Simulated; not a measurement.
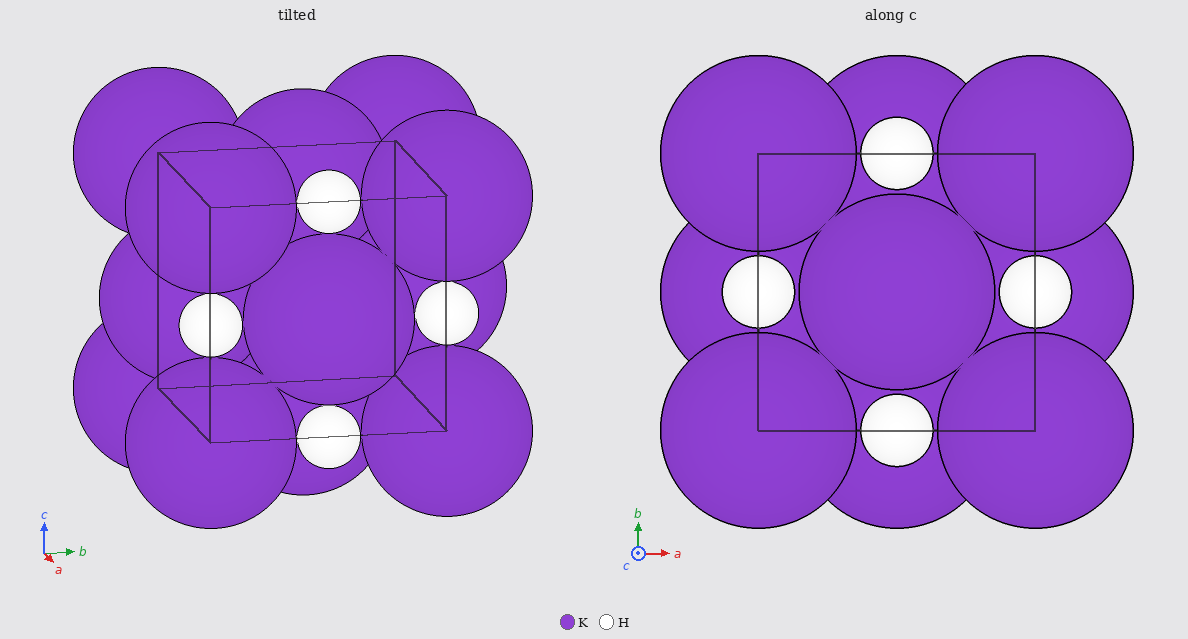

We look at a space-filling model of the crystal slightly off an axis and along the c axis. Atoms at the boundary of the conventional unit cell (the box) are drawn once for each face, edge or corner they touch.

KH, rock salt (NaCl type), space group Fm-3m (No. 225), a = 5.702 Å, b = 5.702 Å, c = 5.702 Å, α = 90.00°, β = 90.00°, γ = 90.00°. Its origin is a structure as deposited in the Crystallography Open Database. Earlier steps of the study, as a rule a relaxation of our own, may have changed the cell and positions, so they can lie some per cent off the listed ones. An electronic-structure calculation with the program was run on it.

This one geometry was computed with an electronic-structure code (DFT, plane waves, PAW) at three levels of theory: HSE06, PBE and r2SCAN.

How does the band gap change with the level of theory?

Answer. PBE: a gap of 3.43 eV, direct; r2SCAN: a gap of 3.87 eV, direct; HSE06: a gap of 4.49 eV, direct.

Collect the results in a table.

Answer.
| level | cutoff (eV) | k-mesh of the run's cell | gap (eV) | pressure (GPa) |
| --- | --- | --- | --- | --- |
| HSE06 | 420 | 6×6×6 | 4.49 | -0.2 |
| PBE | 420 | 8×8×8 | 3.43 | 0.0 |
| r2SCAN | 500 | 8×8×8 | 3.87 | -0.3 |

Gaps are taken on the k-mesh or band path of each run.

Wall times with 2 atoms in the input: PBE single point, 12 s; r2SCAN single point, 19 s; HSE06 single point, 4.2 min. They ran on one thread of Arm Neoverse N1. Launch command: `dft run input.yaml --threads 1 --pin off --max-ram 2560MiB --backend cpu --events-out ev --progress --plain --runs-dir out`. This isn't a like-for-like benchmark. The hosts were shared, and the program was a development build.
